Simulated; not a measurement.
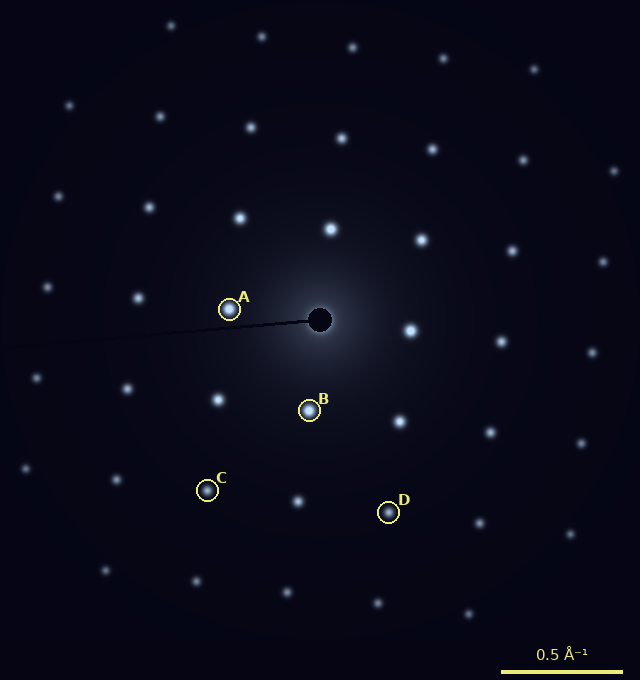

Computed electron diffraction pattern, 200 kV, single scattering only, B = 0.3 Å². The zone axis points towards the electron source and the pattern is seen from the source side.

Pd, space group Pm-3m (No. 221), a = 2.64 Å. Structure: the geometry relaxed with the program, DFT, RPBE, plane waves (420 eV) with PAW, scalar-relativistic; the starting structure was generated, so it need not be a known form of this composition.

```cif
data_structure
_symmetry_space_group_name_H-M 'Pm-3m'
_symmetry_Int_Tables_number 221
_cell_length_a 2.6435
_cell_length_b 2.6435
_cell_length_c 2.6435
_cell_angle_alpha 90.000
_cell_angle_beta 90.000
_cell_angle_gamma 90.000
_cell_volume 18.47
loop_
_atom_site_label
_atom_site_type_symbol
_atom_site_symmetry_multiplicity
_atom_site_Wyckoff_symbol
_atom_site_fract_x
_atom_site_fract_y
_atom_site_fract_z
_atom_site_occupancy
Pd1 Pd 1 a 0.00000 0.00000 0.00000 1
```

Spot A is indexed -1 0 0 and spot B 0 -1 0.

Q: Give hkl for C, D.

A: C = A + 2B = -1 -2 0 (d = 1.182 Å). D = −A + 2B = 1 -2 0 (d = 1.182 Å).

Q: Give [uvw].

A: The cross product of A and B is parallel to [001]; every spot obeys hu + kv + lw = 0.

Q: What are the spacings of A and B and the angle between them?

A: d(A) = 2.643 Å, d(B) = 2.643 Å, and the angle is 90.0°.

Run time: the RPBE relaxation behind this needed 7.7 s of wall time on 2 threads of Intel Xeon 6975P-C (Granite Rapids). Launch command: `dft run input.yaml --threads 2 --pin off --max-ram 5120MiB --backend cpu --events-out ev --progress --plain --runs-dir out`. The host was shared, and the program was a development build.
